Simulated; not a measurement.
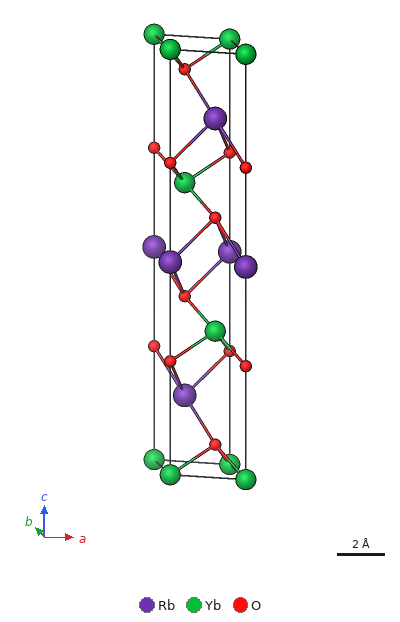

The structure as given in the input (ball-and-stick view of the cell 3 times as large as that of the calculation, set on its symmetry axes, seen slightly off an axis). An atom can appear more than once, as a periodic image. Near neighbours in the periodic cell (some may lie outside the picture): Rb has 6 O at 2.74 Å; Yb has 6 O at 2.35 Å; O has 3 Rb at 2.74 Å and 3 Yb at 2.35 Å.

## Run report: RbYbO$_{2}$, single-point calculation

The run: single-point calculation of RbYbO$_{2}$ (4 atoms in the cell). Method and program: DFT PBE+U, scalar-relativistic, plane waves, PAW, Ueff = 6 eV on Yb f, spin-polarised.

It belongs to a series of runs on one base structure; here: coarse mesh, to find the state of the open shells. Figures and captions count atoms from 1; the log counts them from 0 in places.

The program's output
```
basis.fft_grid_basis auto: the FFT boxes are laid along the combinations [[1, 0, -1], [0, 1, -1], [0, 0, 1]] of the cell's own vectors, 3.451, 3.451 and 6.573 Å long. The dense box has 24×24×45 points. Along the cell's own vectors, as sized, it would have 45×45×45, 3.52 times as many. Of the 12 symmetry operations that the crystal satisfies within crystal.symmetry.tolerance (time reversal apart; of a slab, those that keep its plane) the dense box along the cell's own vectors carries 12, and the one as laid loses 8 of those. basis.fft_grid_basis: typed keeps the cell's own vectors: state it where this run's energies or levels are differenced outside the engine with another run's, or held beside a run that keeps those vectors.
Rb: projections on atomic orbitals take those of the free atom [Ar 3d10] 4s2 4p6 5s1, of charge +0.00 (hamiltonian.pseudopotentials.projection_atoms); the dataset's partial waves leave at most 2.5e-6 of an orbital's norm unspanned inside its sphere
Yb: projections on atomic orbitals take those of the free atom [Kr 4d10] 4f14 5s2 5p6 5d0 6s2, of charge +0.00 (hamiltonian.pseudopotentials.projection_atoms); the dataset's partial waves leave at most 1.5e-4 of an orbital's norm unspanned inside its sphere
O: projections on atomic orbitals take those of the free atom [He] 2s2 2p4, of charge +0.00 (hamiltonian.pseudopotentials.projection_atoms); the dataset's partial waves leave at most 1.9e-8 of an orbital's norm unspanned inside its sphere
Engine: dft, x86_64-unknown-linux-gnu
Pseudopotentials: kind: paw
Pseudopotential: Rb, paw, valence charge 9, recommended cutoff 420 eV (normal), Rb.paw
Pseudopotential: Yb, paw, valence charge 24, recommended cutoff 420 eV (normal), Yb.paw
Pseudopotential: O, paw, valence charge 6, recommended cutoff 420 eV (normal), O.paw
Functional definition: PBE
  parameter kappa = 0.804
  parameter beta = 0.06672455060314922
  exchange = pbe_x(kappa = kappa, mu = beta*pi^2/3)
  correlation = pbe_c(beta = beta)
Crystal: 4 atoms, lattice volume = 64.584 Å³
Basis set: ecut = 420 eV, 1245 PW (Γ), FFT grids on a1−a3, a2−a3, a3, exchange–correlation on 48×48×90 points (8 copies of the dense FFT grid, shifted against one another)
Bands: 31, of which v1, the nominal top of the filled ones, is band 23 counted from 1 (22 counted from 0)
Symmetry: 12 space group operations
Space group: R-3m (ITA 166), of the structure as read, at distance tolerance 4.0e-5 Å
Magnetic group: BNS 166.97 (UNI 1327), of the structure as read, at distance tolerance 4.0e-5 Å
k-points: 19 of 125
Non-local potential: Rb, projectors of the file, l = 0: 3, l = 1: 2, l = 2: 2
Non-local potential: Yb, projectors of the file, l = 0: 3, l = 1: 2, l = 2: 2, l = 3: 3
Non-local potential: O, projectors of the file, l = 0: 2, l = 1: 2, l = 2: 1
PAW form: soft (Blöchl's): semilocal exchange-correlation on the pseudo side does not see the compensation charge
PAW one-centre angular grid: Rb, 110 points (default); XC on 64 Gauss nodes
PAW one-centre angular grid: Yb, 590 points (default); XC on 64 Gauss nodes
PAW one-centre angular grid: O, 110 points (default); XC on 64 Gauss nodes
Initial density: superposition of atomic densities (chi_scale 0.1, normalization cell, long waves kept (reshape's long-wave potential 0.21 eV rms))
Initial wavefunctions: pseudopotential atomic-orbital guess
Functional: x = pbe(κ = 0.804, μ = 0.2195149727645171), c = pbe(β = 0.06672455060314922)
SCF iter   1: F=—  HF=-18202.740721 eV  |F-HF|=—  |Δ(HF+E_count)|=         —  Δρ=4.86e-2 (↑4.68e-2 ↓4.86e-2)  dr2=1.15e1  dr2_m=9.50e-4  M=1.000 μB ∫|m|=1.001 μB  β_m=0.30  ethr=3.10e-3  ⟨swp⟩=7.6  Hψ=6429  notcnv=0  defer=8
preconditioner: auto → Kerker (q_TF=auto, 2.569 Å⁻¹)  [metal: Δε(μ)=0.004 eV  Ē_g=14.850 eV  σ=0.050 eV  W_gap=0.04  n_scr=22 (ndim 8)  ℏωp=30.3 eV  f_vac=0.000  D(μ)=13.71/eV (n_scr^D=276)]
spin=Collinear: Kerker preconditioning applied to the charge; magnetization (m = ρ↑ − ρ↓) channel mixes plain (no charge-response kernel on spin).
SCF iter   2: F=—  HF=-18202.213814 eV  |F-HF|=—  |Δ(HF+E_count)|=   5.27e-1  Δρ=3.02e-2 (↑2.90e-2 ↓3.02e-2)  dr2=6.95e0  dr2_m=8.66e-4  M=1.000 μB ∫|m|=1.001 μB  β_m=0.42  ethr=3.10e-3  ⟨swp⟩=2.3  Hψ=2378  notcnv=0
preconditioner: auto → Resta (q_TF=auto, 2.569 Å⁻¹)  ε∞=4.8  [insulator: Δε(μ)=2.617 eV  Ē_g=15.483 eV  σ=0.050 eV  W_gap=1.00  n_scr=22 (ndim 8)  ℏωp=30.3 eV  f_vac=0.000  D(μ)=0.00/eV (n_scr^D=0)  ε∞_Penn≈4.8]
spin=Collinear: Resta preconditioning applied to the charge; magnetization (m = ρ↑ − ρ↓) channel mixes plain (no charge-response kernel on spin).
SCF iter   3: F=—  HF=-18201.315254 eV  |F-HF|=—  |Δ(HF+E_count)|=   8.99e-1  Δρ=1.75e-2 (↑1.67e-2 ↓1.75e-2)  dr2=2.45e0  dr2_m=2.85e-4  M=1.000 μB ∫|m|=1.010 μB  β_m=0.54  ethr=3.10e-3  ⟨swp⟩=3.6  Hψ=2517  notcnv=0  defer=1
SCF iter   4: F=—  HF=-18200.577373 eV  |F-HF|=—  |Δ(HF+E_count)|=   7.38e-1  Δρ=5.91e-3 (↑5.91e-3 ↓5.83e-3)  dr2=9.34e-2  dr2_m=1.13e-5  M=1.000 μB ∫|m|=1.016 μB  β_m=0.76  ethr=3.10e-3  ⟨swp⟩=5.2  Hψ=3350  notcnv=0
SCF iter   5: F=—  HF=-18200.619174 eV  |F-HF|=—  |Δ(HF+E_count)|=   4.18e-2  Δρ=2.70e-3 (↑2.24e-3 ↓2.70e-3)  dr2=1.64e-2  dr2_m=7.38e-5  M=1.000 μB ∫|m|=1.006 μB  β_m=0.79  ethr=2.08e-4  ⟨swp⟩=3.8  Hψ=2960  notcnv=0  defer=1
SCF iter   6: F=—  HF=-18200.620802 eV  |F-HF|=—  |Δ(HF+E_count)|=   1.63e-3  Δρ=1.26e-3 (↑1.26e-3 ↓1.08e-3)  dr2=3.69e-3  dr2_m=6.41e-5  M=1.000 μB ∫|m|=1.000 μB  β_m=0.84  ethr=3.63e-5  ⟨swp⟩=3.3  Hψ=2299  notcnv=0
SCF iter   7: F=—  HF=-18200.621475 eV  |F-HF|=—  |Δ(HF+E_count)|=   6.73e-4  Δρ=8.05e-4 (↑5.16e-4 ↓8.05e-4)  dr2=1.31e-3  dr2_m=3.15e-5  M=1.000 μB ∫|m|=1.000 μB  β_m=0.90  ethr=8.19e-6  ⟨swp⟩=2.1  Hψ=2086  notcnv=0
SCF iter   8: F=—  HF=-18200.621245 eV  |F-HF|=—  |Δ(HF+E_count)|=   2.30e-4  Δρ=1.16e-4 (↑9.40e-5 ↓1.16e-4)  dr2=3.56e-5  dr2_m=6.61e-7  M=1.000 μB ∫|m|=1.000 μB  β_m=0.94  ethr=2.92e-6  ⟨swp⟩=2.1  Hψ=1430  notcnv=0
SCF iter   9: F=—  HF=-18200.621352 eV  |F-HF|=—  |Δ(HF+E_count)|=   1.07e-4  Δρ=3.29e-5 (↑2.85e-5 ↓3.29e-5)  dr2=2.98e-6  dr2_m=7.64e-8  M=1.000 μB ∫|m|=1.000 μB  β_m=0.97  ethr=7.91e-8  ⟨swp⟩=2.0  Hψ=1975  notcnv=0
Initial density: handed on by an earlier stage of this run
SCF iter   1: F=—  HF=-18200.703288 eV  |F-HF|=—  |Δ(HF+E_count)|=         —  Δρ=1.46e-2 (↑1.50e-4 ↓1.46e-2)  dr2=2.91e-2  dr2_m=3.19e-2  M=1.000 μB ∫|m|=1.017 μB  ethr=2.22e-6  ⟨swp⟩=10.1  Hψ=8575  notcnv=0  defer=40
iteration 1: the SCF starts in the orbital order of the open f shells that the search before it chose, by its bands or by converging an SCF in each of two, with that order's moments; no other order was found more than 0.2 meV higher (one found slightly lower counts as degenerate)
preconditioner: auto → Resta (q_TF=auto, 2.569 Å⁻¹)  ε∞=4.3  [insulator: Δε(μ)=3.650 eV  Ē_g=16.656 eV  σ=0.050 eV  W_gap=1.00  n_scr=22 (ndim 8)  ℏωp=30.3 eV  f_vac=0.027  D(μ)=0.00/eV (n_scr^D=0)  ε∞_Penn≈4.3]
spin=Collinear: Resta preconditioning applied to the charge; magnetization (m = ρ↑ − ρ↓) channel mixes plain (no charge-response kernel on spin).
SCF iter   2: F=—  HF=-18200.736041 eV  |F-HF|=—  |Δ(HF+E_count)|=   3.28e-2  Δρ=6.34e-3 (↑4.69e-3 ↓6.34e-3)  dr2=8.92e-2  dr2_m=6.88e-4  M=1.000 μB ∫|m|=1.023 μB  β_m=0.30  ethr=2.22e-6  ⟨swp⟩=4.5  Hψ=4231  notcnv=0
SCF iter   3: F=—  HF=-18200.710351 eV  |F-HF|=—  |Δ(HF+E_count)|=   2.57e-2  Δρ=8.47e-4 (↑8.47e-4 ↓6.49e-4)  dr2=4.33e-3  dr2_m=2.13e-5  M=1.000 μB ∫|m|=1.022 μB  β_m=0.30  ethr=2.22e-6  ⟨swp⟩=3.0  Hψ=3175  notcnv=0  defer=71
SCF iter   4: F=—  HF=-18200.709331 eV  |F-HF|=—  |Δ(HF+E_count)|=   1.02e-3  Δρ=5.75e-4 (↑5.75e-4 ↓4.48e-4)  dr2=1.98e-3  dr2_m=1.44e-5  M=1.000 μB ∫|m|=1.022 μB  β_m=0.46  ethr=2.22e-6  ⟨swp⟩=2.0  Hψ=1709  notcnv=0  defer=71
SCF iter   5: F=—  HF=-18200.708679 eV  |F-HF|=—  |Δ(HF+E_count)|=   6.53e-4  Δρ=2.49e-4 (↑1.72e-4 ↓2.49e-4)  dr2=1.64e-4  dr2_m=1.29e-5  M=1.000 μB ∫|m|=1.022 μB  β_m=0.53  ethr=2.22e-6  ⟨swp⟩=2.0  Hψ=1825  notcnv=0  defer=71
SCF iter   6: F=—  HF=-18200.708667 eV  |F-HF|=—  |Δ(HF+E_count)|=   1.15e-5  Δρ=1.97e-4 (↑6.41e-5 ↓1.97e-4)  dr2=2.52e-5  dr2_m=5.52e-6  M=1.000 μB ∫|m|=1.022 μB  β_m=0.76  ethr=3.64e-7  ⟨swp⟩=2.0  Hψ=1662  notcnv=0  defer=71
SCF iter   7: F=—  HF=-18200.708685 eV  |F-HF|=—  |Δ(HF+E_count)|=   1.80e-5  Δρ=2.92e-5 (↑1.99e-5 ↓2.92e-5)  dr2=5.58e-7  dr2_m=1.96e-7  M=1.000 μB ∫|m|=1.023 μB  β_m=0.88  ethr=5.59e-8  ⟨swp⟩=2.0  Hψ=1925  notcnv=0  defer=71
SCF iter   8: F=—  HF=-18200.708688 eV  |F-HF|=—  |Δ(HF+E_count)|=   2.69e-6  Δρ=1.50e-5 (↑5.46e-6 ↓1.50e-5)  dr2=7.20e-8  dr2_m=4.85e-8  M=1.000 μB ∫|m|=1.023 μB  β_m=0.94  ethr=2.22e-10  ⟨swp⟩=11.7  Hψ=7316  notcnv=0
SCF iter   9: F=—  HF=-18200.708690 eV  |F-HF|=—  |Δ(HF+E_count)|=   1.70e-6  Δρ=8.53e-6 (↑4.38e-6 ↓8.53e-6)  dr2=3.56e-8  dr2_m=1.35e-8  M=1.000 μB ∫|m|=1.023 μB  β_m=0.97  ethr=1.60e-10  ⟨swp⟩=6.9  Hψ=5866  notcnv=0
SCF iter  10: F=-18200.708690 eV  HF=-18200.708690 eV  |F-HF|=3.85e-9  |Δ(HF+E_count)|=   4.51e-7  Δρ=3.25e-6 (↑3.25e-6 ↓2.53e-6)  dr2=2.07e-8  dr2_m=1.62e-9  M=1.000 μB ∫|m|=1.023 μB  ethr=7.91e-11  ⟨swp⟩=6.6  Hψ=5707  notcnv=0
SCF 1 converged in 10 iterations: F = -18200.708690 eV  dr2 = 2.07e-8
  greatest PAW one-centre occupation: 0.998 electrons in one spin orbital (limit 2), on the Yb atom at site 1 (counted from 0), in its partial waves of l = 0
SCF converged after 19 iterations (9 of them in the search for the orbital order of the open f shells)
Magnetization: 1.0000 μB (23.0000 up, 22.0000 down)
Absolute magnetization: 1.0211 μB (∫|ρ↑−ρ↓|, with the PAW one-centre terms)
Spin contamination: 0.0003 ħ² per cell (⟨S²⟩ above its minimum at these occupations)
Per-site moments (μB) at R_I (Å): [(0.0011362306748622583, 1.1298203426589124), (0.9556252312610116, 0.9705980235988503), (0.01732384340350812, 0.9705980235988504), (0.017323843403507937, 0.9705980235988503)]
Free energy (F): -18200.708690 eV
Harris-Foulkes:  -18200.708690 eV  (|F-HF|=3.85e-9)
Internal energy: -18200.708690 eV  (E = F + TS)
E sigma→0 (E₀):  -18200.708690 eV
Fermi energy:    10.405174 eV
--- Per-component energies (eV) ---
  E_band       = -54.662400
  E_kinetic    = 917.882690
  E_local      = -7903.673390  (includes V_loc(G=0)·N_el)
  E_nonlocal   = 767.129000
  E_hartree    = 3345.484851
  E_xc         = -453.757225
  E_vxc        = -544.696842  (∫ρ·V_xc dr)
  E_hubbard    = 0.242085  (on-site DFT+U / exact-exchange correction)
  E_vhub       = -38.595205  (the Hubbard potential's part of the band-sum identity)
  E_paw        = -10257.857550  (= ΣΔE_a)
  E_vpaw       = 56.320656  (= ΣTr[D̂ρ^β])
  E_aug_tail   = 0.004832  (compensation charges beyond the density's cutoff)
  E_ewald      = -4616.163983
  E_smearing   = -0.000000  (= −TS)
  E_closure    = -0.000000  (closes the sum)
  Σ components = -18200.708690   (vs F -18200.708690, Δ=0.00e0)
--- Forces (eV/Å), atoms counted from 1 ---
  atom   1  Rb    -0.00000000     0.00000000     0.00000000
  atom   2  Yb     0.00000000     0.00000000     0.00000000
  atom   3  O      0.00000000    -0.00000000     1.97108320
  atom   4  O      0.00000000     0.00000000    -1.97108320
  max |Σ_I F_I| component: 2.22e-16 eV/Å
--- Stress (GPa, compression-positive) ---
       -0.397285       0.000000       0.000000
        0.000000      -0.397285      -0.000000
        0.000000      -0.000000       2.366228
  P = ⅓ Tr σ = 0.5239 GPa (5.239 kbar)
--- Band table (eV; the first three rows and the last of 38) ---
  k-point 0 ↑: bands = ["-42.1488", "-15.2541", "-14.0914", "-13.7113", "-13.7113", "-6.1552", "-5.6208", "0.9011", "1.4965", "1.4965", "3.2755", "4.3821", "4.3821", "4.4129", "4.4834", "4.5351", "4.5351", "6.8996", "7.9285", "7.9285", "9.5590", "9.5590", "9.5884", "13.7768", "15.4985", "15.7338", "15.7338", "16.3836", "18.3813", "18.4588", "18.4588"]
  k-point 1 ↑: bands = ["-42.1397", "-15.1568", "-14.0304", "-13.9314", "-13.7516", "-5.9348", "-5.6912", "0.8091", "0.8960", "1.3360", "3.2549", "4.3739", "4.3844", "4.3981", "4.5005", "4.5151", "4.5426", "7.3862", "8.0020", "8.1354", "8.6491", "9.2767", "9.3597", "14.8499", "15.3178", "16.1111", "16.5235", "16.6117", "17.5167", "18.8709", "18.8907"]
  k-point 2 ↑: bands = ["-42.1247", "-14.9921", "-14.2733", "-13.9152", "-13.8163", "-5.9753", "-5.4575", "-0.0757", "0.8396", "1.0930", "3.2444", "4.3221", "4.4157", "4.4177", "4.5177", "4.5432", "4.5658", "7.2837", "7.8941", "8.3235", "8.6282", "8.9898", "9.0006", "14.1902", "15.4055", "16.7457", "17.4260", "17.9577", "18.5594", "19.6374", "19.7020"]
  k-point 18 ↓: bands = ["-41.7244", "-15.1645", "-13.7591", "-13.6430", "-13.4504", "-6.0254", "-5.5075", "0.8191", "0.9205", "1.3390", "4.7817", "4.7977", "4.8189", "5.2135", "5.2362", "5.2459", "7.3863", "7.7069", "8.1522", "9.0614", "9.2072", "9.3327", "11.3323", "14.4940", "15.7753", "16.0942", "16.5625", "16.5808", "17.8356", "18.7950", "19.2393"]
Occupation matrices written to [file]
--- Löwdin populations: 4 sites ---
  site symbol       q [e]    m [muB]
     0     Rb      8.0227     0.0011
     1     Yb     23.2260     0.9323
     2      O      6.7760     0.0294
     3      O      6.7760     0.0294
  spilling = 0.004429 (of n_electrons = 45.000000)
--- Occupation matrices: 1 shell (run DFT+U table (all-electron-ortho-atomic); ε = 1.37e-3) ---
  Yb1 f_4F: site group D3d (-3m)
  Yb1 f_4F up     Tr n = 6.9831  λ = 0.997 0.997 0.997 0.998 0.998 0.998 0.998  [7× z3 0.14 (T1u 0.43) Eu(0.57)]
  Yb1 f_4F dn     Tr n = 6.0433  λ = 0.055 0.998 0.998 0.998 0.998 0.998 0.998  [z3 0.53 (T1u 0.99) A2u(1.00) | 6× xz2 0.17 (T2u 0.50) Eu(0.67)]
  Tr n, λ and their labels are of the run-group-symmetrised matrices; stabiliser: 12 of 24 elements of G0×{1,Θ} (closed), max defect 3.5e-15 at τ = 2.9e-4
```

File populations.tsv
```
# site	symbol	l	j	q_up	q_dn
# orbitals = lowdin
# n_electrons = 45.000000
# spilling = 0.004429
# projection_atom_Rb: [Ar 3d10] 4s2 4p6 5s1
# projection_atom_Yb: [Kr 4d10] 4f14 5s2 5p6 5d0 6s2
# projection_atom_O: [He] 2s2 2p4
0	Rb	0_4S	-	0.927359	0.927292
0	Rb	0_5S	-	0.130603	0.130025
0	Rb	1_4P	-	2.953932	2.953491
1	Yb	0_5S	-	0.968171	0.968477
1	Yb	0_6S	-	0.176790	0.175999
1	Yb	1_5P	-	2.983522	2.983527
1	Yb	2_5D	-	0.965094	0.961472
1	Yb	3_4F	-	6.985588	6.057405
2	O	0_2S	-	0.858626	0.857621
2	O	1_2P	-	2.544046	2.515676
3	O	0_2S	-	0.858626	0.857621
3	O	1_2P	-	2.544046	2.515676
```

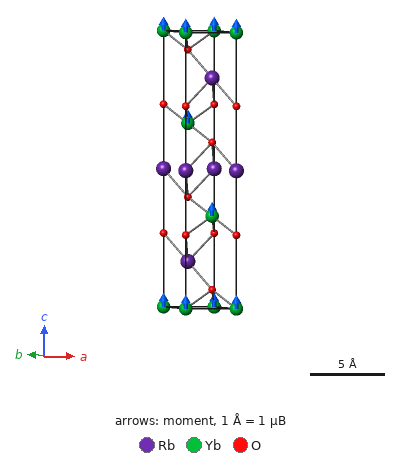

Magnetic moments of the sites as blue arrows (ball-and-stick view of the cell 3 times as large as that of the calculation, set on its symmetry axes, seen at an oblique angle); small moments hardly show. The run is collinear, so the axis drawn is arbitrary. Site moments: Yb2 (0.96 μB). They are counted near the atoms and needn't add up to the moment of the cell. Atoms are counted from 1 in the order of the input.

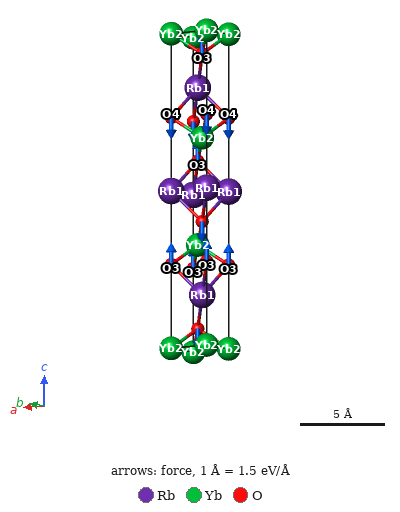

Forces on the atoms as blue arrows (ball-and-stick view of the cell 3 times as large as that of the calculation, set on its symmetry axes, seen at an oblique angle; atoms are numbered from 1 in the order of the input). The largest act on O3, O4 (1.97 eV/Å). The geometry is not a stationary point of this energy.

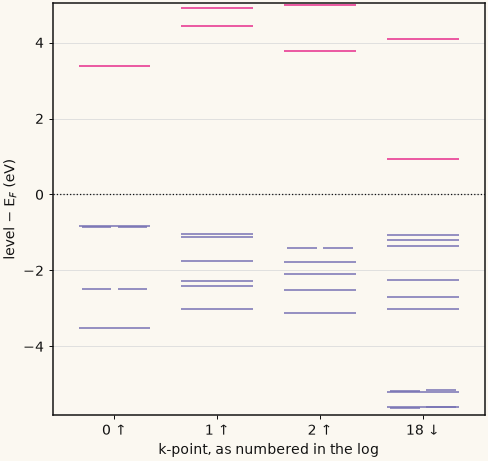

Kohn–Sham levels near the Fermi level (dotted) at the few k-points that the log prints; levels within 0.02 eV of each other stand side by side. Among these points the highest filled and lowest empty levels are 1.74 eV apart; the gap on the full mesh, 1.61 eV, has an edge at a point that isn't printed.

The run was set up as follows.

The input
```yaml
crystal:
  lattice:
    - [1.7252807759, 0.9960913204, 6.2634275797]
    - [-1.7252807759, 0.9960913204, 6.2634275797]
    - [0.0, -1.9921826408, 6.2634275797]
  atoms:
    - { symbol: Rb, position: [0.5, 0.5, 0.5] }
    - { symbol: Yb, position: [0.0, 0.0, 0.0], spin: 1.0 }
    - { symbol: O, position: [0.2667, 0.2667, 0.2667] }
    - { symbol: O, position: [0.7333, 0.7333, 0.7333] }
basis:
  ecutwfc: 420
  ecutrho_ratio: 4
kpoints:
  mp_grid: { grid: [5, 5, 5] }
hamiltonian:
  xc: pbe
  hubbard: { sites: [{ species: Yb, l: f, u_eff: 6.0 }] }
scf:
  occupations: { method: gaussian, width: 0.05 }
output:
  forces: true
  stress: true
  eigenvalues: true
  populations: true
  hubbard: { sites: [{ species: Yb, l: f }] }
magnetization:
  spin_polarized: true
```

Run as:
```bash
dft run input.yaml --threads 4 --pin off --max-ram 9216MiB --backend cpu --events-out ev --progress --plain --runs-dir out
```

Results in brief

```csv
quantity,value
outcome,converged
space group (tolerance 0.01 Å),R-3m (166)
electrons treated,45
free energy,−18200.7087 eV
Fermi energy,10.405 eV
gap on the k-point mesh,1.61 eV
net moment of the cell,1.00 μB
integrated absolute moment,1.02 μB
pressure,0.52 GPa
largest force (length of the vector),1.971 eV/Å
hardware,"4 threads of AMD EPYC (Zen 3), 189 GiB of memory available, shared host"
wall time,38 s (CPU time 58 s)
peak memory,0.47 GiB
```

Notes

DFT+U on an f shell has many self-consistent states, and spin–orbit coupling is left out here.
